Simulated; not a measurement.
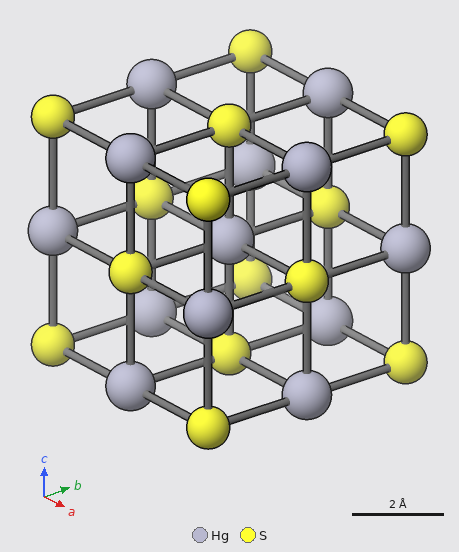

Reference structure: solid HgS (built on the rocksalt type). Style: ball-and-stick. Shown: the conventional cell (4 times the calculation's cell), from a free direction. Lengths and directions refer to the drawn axes.

Computed with an electronic-structure code, DFT PBE, scalar-relativistic, plane waves, PAW. (plane-wave cutoff 420 eV; k-point mesh 10 × 10 × 10; occupations gaussian; smearing width 0.05 eV; no spin polarisation)

Change: The cell is strained by +0.5 % along [0 1 1], −0.5 % along [0 1 −1], none along the third axis (volume 0.0 %), the atoms keeping their fractional coordinates. No relaxation follows.

Q: What does the calculation give for the changed structure?

A: The space group (tolerance 0.01 Å) goes from Fm-3m (No. 225) to Immm (No. 71). The energy changes by less than 1 meV per atom. Pressure: 0.0 GPa before, 0.0 GPa after. The principal stresses (compression positive) are 0.2 GPa along [0 1 −1], −0.2 GPa along [0 1 1], none along the third axis. All forces vanish by symmetry.

Cost: of two timed runs behind this (PBE single point; inputs of 2 atoms), the shorter needed 0.93 s of wall time and the longer 2.8 s, on 2 threads of Arm Neoverse V2. The hosts were shared with other jobs. The program was a development build.
